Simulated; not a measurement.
Run report: Mo₂C, geometry relaxation (part 2 of 2)

Continued. System: Mo₂C (Pbcn, 12 atoms in the cell). Method: DFT, PBE, plane-wave PAW, default files, scalar-relativistic, frozen cores, no spin polarisation; cutoff 420 eV, 9×7×9 k-mesh, Fermi–Dirac smearing of 0.05 eV. It belongs to a series of runs on one base structure; here: z stretched by -3 %, ions relaxed.

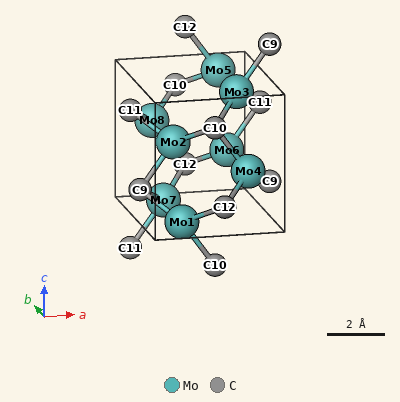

Figure 1. The geometry at step 3 of the log (ball-and-stick view of the cell of the calculation, seen slightly off an axis; bonded neighbours outside the cell are drawn too; atoms are numbered from 1 in the order of the input).

Output, continued
```
--- PAW observables at the nuclei: V_zz in 10²¹ V/m², potentials from the cell's mean, atoms counted from 1 ---
  atom   1  Mo V_zz =    -6.527220   η = 0.6602   by run symmetry: allowed   C_q = +3.4722 MHz
            electrostatic potential = -6362.018380 V   contact ρ = none
  atom   2  Mo V_zz =    -6.527220   η = 0.6602   by run symmetry: allowed   C_q = +3.4722 MHz
            electrostatic potential = -6362.018380 V   contact ρ = none
  atom   3  Mo V_zz =    -6.527220   η = 0.6602   by run symmetry: allowed   C_q = +3.4722 MHz
            electrostatic potential = -6362.018380 V   contact ρ = none
  atom   4  Mo V_zz =    -6.527220   η = 0.6602   by run symmetry: allowed   C_q = +3.4722 MHz
            electrostatic potential = -6362.018380 V   contact ρ = none
  atom   5  Mo V_zz =    -6.527220   η = 0.6602   by run symmetry: allowed   C_q = +3.4722 MHz
            electrostatic potential = -6362.018380 V   contact ρ = none
  atom   6  Mo V_zz =    -6.527220   η = 0.6602   by run symmetry: allowed   C_q = +3.4722 MHz
            electrostatic potential = -6362.018380 V   contact ρ = none
  atom   7  Mo V_zz =    -6.527220   η = 0.6602   by run symmetry: allowed   C_q = +3.4722 MHz
            electrostatic potential = -6362.018380 V   contact ρ = none
  atom   8  Mo V_zz =    -6.527220   η = 0.6602   by run symmetry: allowed   C_q = +3.4722 MHz
            electrostatic potential = -6362.018380 V   contact ρ = none
  atom   9  C  V_zz =    -0.310771   η = 0.5973   by run symmetry: allowed
            electrostatic potential = -428.444755 V   contact ρ = none
  atom  10  C  V_zz =    -0.310771   η = 0.5973   by run symmetry: allowed
            electrostatic potential = -428.444755 V   contact ρ = none
  atom  11  C  V_zz =    -0.310771   η = 0.5973   by run symmetry: allowed
            electrostatic potential = -428.444755 V   contact ρ = none
  atom  12  C  V_zz =    -0.310771   η = 0.5973   by run symmetry: allowed
            electrostatic potential = -428.444755 V   contact ρ = none
--- Band table (eV; the first three rows and the last of 100) ---
  k-point 0: bands = ["-40.8163", "-40.6824", "-40.6674", "-40.6601", "-40.6524", "-40.6191", "-40.6183", "-40.6082", "-15.5737", "-15.3928", "-15.1752", "-15.1505", "-15.1384", "-15.1082", "-15.0430", "-14.9864", "-14.9716", "-14.9261", "-14.8356", "-14.8345", "-14.7603", "-14.7422", "-14.7365", "-14.7296", "-14.7266", "-14.5315", "-14.5230", "-14.5005", "-14.4770", "-14.3740", "-14.3520", "-14.3210", "7.0863", "8.7505", "8.7575", "9.5655", "13.1232", "13.2207", "13.8622", "14.6945", "14.8912", "14.8989", "14.9705", "15.5785", "15.8561", "15.9717", "15.9985", "16.1608", "16.4558", "16.6668", "16.9128", "17.6225", "17.6581", "18.0221", "18.0978", "18.1016", "18.9803", "19.1095", "19.1359", "19.2569", "19.2708", "19.6741", "19.8633", "19.9203", "20.0934", "21.0070", "21.4914", "21.5735", "21.6588", "21.7974", "22.4103", "22.8887", "22.9867", "23.2818", "23.3244", "23.6294", "23.8786"]
  k-point 1: bands = ["-40.8122", "-40.6819", "-40.6679", "-40.6665", "-40.6505", "-40.6191", "-40.6183", "-40.6079", "-15.5666", "-15.3713", "-15.2306", "-15.1312", "-15.1059", "-15.1023", "-15.0738", "-14.9934", "-14.9758", "-14.9719", "-14.8337", "-14.7983", "-14.7644", "-14.7300", "-14.7294", "-14.7290", "-14.6895", "-14.5466", "-14.5129", "-14.5072", "-14.4861", "-14.3743", "-14.3636", "-14.3230", "7.1433", "8.7168", "8.7763", "9.5433", "13.1498", "13.2976", "13.7966", "14.3313", "14.7683", "14.9778", "15.2461", "15.6784", "15.8082", "15.9508", "16.0595", "16.1545", "16.3987", "16.6139", "16.8392", "17.5284", "17.7652", "17.8760", "18.2140", "18.2203", "18.8086", "19.1930", "19.2234", "19.2970", "19.3436", "19.4236", "19.4788", "20.1520", "20.3793", "21.2299", "21.5852", "21.6290", "21.8156", "21.8172", "22.1520", "22.8906", "22.9632", "23.0691", "23.2885", "23.5711", "23.6584"]
  k-point 2: bands = ["-40.8003", "-40.6833", "-40.6806", "-40.6691", "-40.6451", "-40.6191", "-40.6184", "-40.6086", "-15.5463", "-15.3103", "-15.3034", "-15.1177", "-15.0998", "-15.0906", "-15.0761", "-15.0419", "-15.0402", "-14.9708", "-14.7996", "-14.7754", "-14.7733", "-14.7286", "-14.7133", "-14.6770", "-14.6296", "-14.6047", "-14.5410", "-14.5106", "-14.4701", "-14.3854", "-14.3766", "-14.3288", "7.3058", "8.5949", "8.8505", "9.4781", "13.2294", "13.5023", "13.6335", "13.9236", "14.5457", "14.9816", "15.6017", "15.7413", "15.8082", "15.9916", "16.1226", "16.1796", "16.2680", "16.4866", "16.7501", "17.3373", "17.6202", "18.0326", "18.2296", "18.4126", "18.5149", "18.9202", "19.0469", "19.3297", "19.3483", "19.5936", "19.6003", "20.4235", "20.8189", "21.3939", "21.7788", "21.8379", "21.8683", "21.9152", "22.1885", "22.5809", "22.8226", "22.9584", "22.9846", "23.2205", "23.7221"]
  k-point 99: bands = ["-40.6875", "-40.6776", "-40.6727", "-40.6679", "-40.6619", "-40.6574", "-40.6536", "-40.6480", "-15.3738", "-15.3489", "-15.3361", "-15.3002", "-15.1060", "-15.0853", "-15.0771", "-15.0374", "-14.8580", "-14.8423", "-14.8250", "-14.8169", "-14.7211", "-14.6966", "-14.6737", "-14.6696", "-14.6207", "-14.6088", "-14.6055", "-14.5960", "-14.4565", "-14.4456", "-14.4189", "-14.4084", "8.4609", "8.5264", "8.5494", "8.5945", "13.9497", "14.0612", "14.2288", "14.3484", "14.8745", "14.9052", "15.0580", "15.0853", "15.7867", "15.9533", "15.9974", "16.1501", "17.1422", "17.2276", "17.4134", "17.4376", "17.5241", "17.6421", "17.6858", "17.8098", "18.7111", "18.8752", "18.9386", "19.0775", "19.3886", "19.5022", "19.6408", "19.8700", "19.9946", "20.1816", "20.1957", "20.5244", "22.1866", "22.3131", "22.3167", "22.4460", "22.6066", "22.6721", "22.7218", "22.8521", "23.0060"]
--- Relaxed structure (4 steps of the walk, 4 accepted, 0 SCFs on fresh bases) ---
  F+E_penalty+E_count = -40653.35461624 eV   max|allowed force component| = 3.072e-3 eV/Å
  atoms:
    - { symbol: Mo, position: [0.24435962139253864, 0.12218355731391448, 0.08131378075439119] }
    - { symbol: Mo, position: [0.25564037860746136, 0.37781644268608555, 0.5813137807543912] }
    - { symbol: Mo, position: [0.7443596213925386, 0.37781644268608555, 0.918686219245609] }
    - { symbol: Mo, position: [0.7556403786074615, 0.12218355731391448, 0.41868621924560884] }
    - { symbol: Mo, position: [0.7556403786074615, 0.8778164426860857, 0.918686219245609] }
    - { symbol: Mo, position: [0.7443596213925386, 0.6221835573139146, 0.41868621924560884] }
    - { symbol: Mo, position: [0.25564037860746136, 0.6221835573139146, 0.08131378075439119] }
    - { symbol: Mo, position: [0.24435962139253864, 0.8778164426860857, 0.5813137807543912] }
    - { symbol: C, position: [-1.431101072446557e-20, 0.3769710752779884, 0.25000000000000006] }
    - { symbol: C, position: [0.5, 0.12302892472201174, 0.7500000000000001] }
    - { symbol: C, position: [-1.4311010724465436e-20, 0.6230289247220118, 0.7500000000000001] }
    - { symbol: C, position: [0.5, 0.8769710752779886, 0.25000000000000006] }
--- Löwdin populations: 12 sites ---
  site symbol       q [e]
     0     Mo     13.6349
     1     Mo     13.6349
     2     Mo     13.6349
     3     Mo     13.6349
     4     Mo     13.6349
     5     Mo     13.6349
     6     Mo     13.6349
     7     Mo     13.6349
     8      C      4.5836
     9      C      4.5836
    10      C      4.5836
    11      C      4.5836
  spilling = 0.004580 (of n_electrons = 128.000000)
```

Trajectory as extended XYZ (Å, eV, eV/Å), 4 frames, from step=1 to step=4
```
12
Lattice="4.7350 0.0000 0.0000 0.0000 6.0250 0.0000 0.0000 0.0000 5.0537" Properties=species:S:1:pos:R:3:forces:R:3 step=1 energy=-40653.34694
Mo    1.1623    0.7354    0.4020   -0.1386   0.0680   0.1289
Mo    1.2052    2.2771    2.9289    0.1386  -0.0680   0.1289
Mo    3.5298    2.2771    4.6517   -0.1386  -0.0680  -0.1289
Mo    3.5727    0.7354    2.1248    0.1386   0.0680  -0.1289
Mo    3.5727    5.2896    4.6517    0.1386  -0.0680  -0.1289
Mo    3.5298    3.7479    2.1248   -0.1386   0.0680  -0.1289
Mo    1.2052    3.7479    0.4020    0.1386   0.0680   0.1289
Mo    1.1623    5.2896    2.9289   -0.1386  -0.0680   0.1289
C     0.0000    2.2716    1.2634    0.0000  -0.0558   0.0000
C     2.3675    0.7409    3.7903    0.0000   0.0558   0.0000
C     0.0000    3.7534    3.7903    0.0000   0.0558   0.0000
C     2.3675    5.2841    1.2634    0.0000  -0.0558   0.0000
12
Lattice="4.7350 0.0000 0.0000 0.0000 6.0250 0.0000 0.0000 0.0000 5.0537" Properties=species:S:1:pos:R:3:forces:R:3 step=2 energy=-40653.35315
Mo    1.1570    0.7393    0.4067   -0.0027  -0.0254   0.0510
Mo    1.2105    2.2732    2.9335    0.0027   0.0254   0.0510
Mo    3.5245    2.2732    4.6470   -0.0027   0.0254  -0.0510
Mo    3.5780    0.7393    2.1202    0.0027  -0.0254  -0.0510
Mo    3.5780    5.2857    4.6470    0.0027   0.0254  -0.0510
Mo    3.5245    3.7518    2.1202   -0.0027  -0.0254  -0.0510
Mo    1.2105    3.7518    0.4067    0.0027  -0.0254   0.0510
Mo    1.1570    5.2857    2.9335   -0.0027   0.0254   0.0510
C     0.0000    2.2761    1.2634    0.0000  -0.0303   0.0000
C     2.3675    0.7364    3.7903    0.0000   0.0303   0.0000
C     0.0000    3.7489    3.7903    0.0000   0.0303   0.0000
C     2.3675    5.2886    1.2634    0.0000  -0.0303   0.0000
12
Lattice="4.7350 0.0000 0.0000 0.0000 6.0250 0.0000 0.0000 0.0000 5.0537" Properties=species:S:1:pos:R:3:forces:R:3 step=3 energy=-40653.35447
Mo    1.1572    0.7372    0.4102   -0.0066  -0.0014   0.0076
Mo    1.2103    2.2753    2.9371    0.0066   0.0014   0.0076
Mo    3.5247    2.2753    4.6435   -0.0066   0.0014  -0.0076
Mo    3.5778    0.7372    2.1166    0.0066  -0.0014  -0.0076
Mo    3.5778    5.2878    4.6435    0.0066   0.0014  -0.0076
Mo    3.5247    3.7497    2.1166   -0.0066  -0.0014  -0.0076
Mo    1.2103    3.7497    0.4102    0.0066  -0.0014   0.0076
Mo    1.1572    5.2878    2.9371   -0.0066   0.0014   0.0076
C     0.0000    2.2736    1.2634    0.0000  -0.0258   0.0000
C     2.3675    0.7389    3.7903    0.0000   0.0258   0.0000
C     0.0000    3.7514    3.7903    0.0000   0.0258   0.0000
C     2.3675    5.2861    1.2634    0.0000  -0.0258   0.0000
12
Lattice="4.7350 0.0000 0.0000 0.0000 6.0250 0.0000 0.0000 0.0000 5.0537" Properties=species:S:1:pos:R:3:forces:R:3 step=4 energy=-40653.35462
Mo    1.1570    0.7362    0.4109    0.0004  -0.0018   0.0003
Mo    1.2105    2.2763    2.9378   -0.0004   0.0018   0.0003
Mo    3.5245    2.2763    4.6428    0.0004   0.0018  -0.0003
Mo    3.5780    0.7362    2.1159   -0.0004  -0.0018  -0.0003
Mo    3.5780    5.2888    4.6428   -0.0004   0.0018  -0.0003
Mo    3.5245    3.7487    2.1159    0.0004  -0.0018  -0.0003
Mo    1.2105    3.7487    0.4109   -0.0004  -0.0018   0.0003
Mo    1.1570    5.2888    2.9378    0.0004   0.0018   0.0003
C     0.0000    2.2713    1.2634    0.0000   0.0031   0.0000
C     2.3675    0.7412    3.7903    0.0000  -0.0031   0.0000
C     0.0000    3.7537    3.7903    0.0000  -0.0031   0.0000
C     2.3675    5.2838    1.2634    0.0000   0.0031   0.0000
```

This output came from the following input.

Input file
```yaml
crystal:
  lattice:
    - [4.735, 0.0, 0.0]
    - [0.0, 6.025, 0.0]
    - [0.0, 0.0, 5.0537]
  atoms:
    - { symbol: Mo, position: [0.2454697696, 0.1220606796, 0.0795528629] }
    - { symbol: Mo, position: [0.2545302304, 0.3779393204, 0.5795528629] }
    - { symbol: Mo, position: [0.7454697696, 0.3779393204, 0.9204471371] }
    - { symbol: Mo, position: [0.7545302304, 0.1220606796, 0.4204471371] }
    - { symbol: Mo, position: [0.7545302304, 0.8779393204, 0.9204471371] }
    - { symbol: Mo, position: [0.7454697696, 0.6220606796, 0.4204471371] }
    - { symbol: Mo, position: [0.2545302304, 0.6220606796, 0.0795528629] }
    - { symbol: Mo, position: [0.2454697696, 0.8779393204, 0.5795528629] }
    - { symbol: C, position: [0.0, 0.3770370514, 0.25] }
    - { symbol: C, position: [0.5, 0.1229629486, 0.75] }
    - { symbol: C, position: [0.0, 0.6229629486, 0.75] }
    - { symbol: C, position: [0.5, 0.8770370514, 0.25] }
kpoints:
  mp_grid: { grid: [9, 7, 9] }
scf:
  occupations: { method: fermi_dirac, width: 0.05 }
hamiltonian:
  xc: pbe
  pseudopotentials: { kind: paw, frozen_core: stored }
output:
  forces: true
  stress: true
  populations: true
  efg: { quadrupole_moments_barn: { Mo: -0.022 } }
relax:
  f_tol: 0.02
  max_steps: 60
```

Launched with:
```bash
dft run input.yaml --threads 4 --pin off --max-ram 8192MiB --backend cpu --events-out ev --progress --plain --runs-dir out
```

Summary

| quantity | value |
| --- | --- |
| outcome | converged |
| space group (tolerance 0.01 Å) | Pbcn (60) |
| electrons treated | 128 |
| free energy | −40653.3546 eV |
| Fermi energy | 20.624 eV |
| pressure | 13.08 GPa |
| final volume | 144.17 Å³ |
| field gradient V_zz (10²¹ V/m²) | Mo −6.53, Mo −6.53, Mo −6.53, Mo −6.53, Mo −6.53, Mo −6.53, Mo −6.53, Mo −6.53 (the first 8 of 12 sites) |
| largest force (length of the vector) at the end, held atoms and coordinates included | 0.003 eV/Å |
| final cell | a = 4.735 Å, b = 6.025 Å, c = 5.054 Å, α = 90.00°, β = 90.00°, γ = 90.00° |
| hardware | 4 threads of Intel Xeon @ 2.90GHz (Ice Lake), 64 GiB of memory available, shared host |
| wall time | 45 s (CPU time 2.9 min) |
| peak memory | 1.3 GiB |

Notes

Warnings of the run: the field gradients leave out spin–orbit coupling; the SCF threshold is looser than advised for the printed stress.
